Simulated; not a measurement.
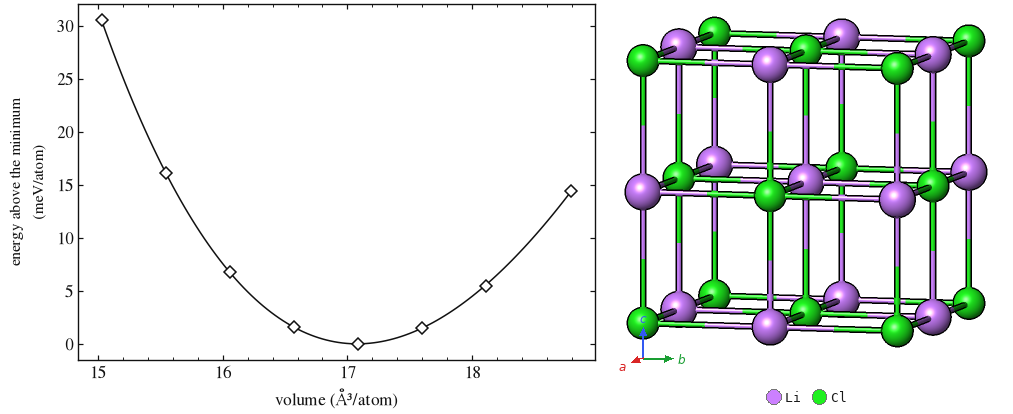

The plot gives the computed energy above the minimum against volume for LiCl, space group Fm-3m (No. 225) (cell built by us, not taken from a database). The conventional cell is drawn beside the plot.

Starting cell:
```
CELL_PARAMETERS angstrom
0.00000 2.57541 2.57541
2.57541 0.00000 2.57541
2.57541 2.57541 0.00000
ATOMIC_POSITIONS crystal
Li 0.50000 0.50000 0.50000
Cl 0.00000 0.00000 0.00000
```

Method: third-order Birch-Murnaghan fit to density functional energies at scaled volumes of the given relaxed cell, shape and atoms relaxed at each volume (as far as symmetry leaves them free); energies count from the fitted minimum; plane waves with PAW datasets, Γ-centred k mesh. Level: PBE, no spin polarisation.

```json
{"setting": "wave cutoff", "value": "420 eV"}
{"setting": "k mesh", "value": "8×8×8"}
{"setting": "occupations", "value": "Gaussian"}
{"setting": "smearing width", "value": "0.02 eV"}
```

From this curve and the settings, what does the calculation give for the pressure and gap on the k mesh at the same points?

The pressure falls from 5.34 GPa at volume 15.032 Å³/atom to −2.47 GPa at 18.790 Å³/atom, and changes sign near 17.08 Å³/atom. The gap on the k mesh stays open and runs from 6.850 eV at volume 15.032 Å³/atom to 5.759 eV at 18.790 Å³/atom.

| volume (Å³/atom) | pressure (GPa) | gap on the k mesh (eV) |
| --- | --- | --- |
| 15.032 | 5.34 | 6.850 |
| 15.545 | 3.66 | 6.821 |
| 16.057 | 2.24 | 6.622 |
| 16.570 | 1.03 | 6.433 |
| 17.082 | −0.01 | 6.258 |
| 17.595 | −0.89 | 6.095 |
| 18.107 | −1.64 | 5.944 |
| 18.790 | −2.47 | 5.759 |

Wall time of the runs with 2 atoms in the input, where recorded: PBE single point (7 runs), 0.73 to 1.1 s each; PBE cell relaxation, 1.7 s. They ran on one thread of Arm Neoverse V1. Launch command: `dft run input.yaml --threads 1 --pin off --max-ram 2560MiB --backend cpu --events-out ev --progress --plain --runs-dir out`. This isn't a like-for-like benchmark. The hosts were shared, and the program was a development build.
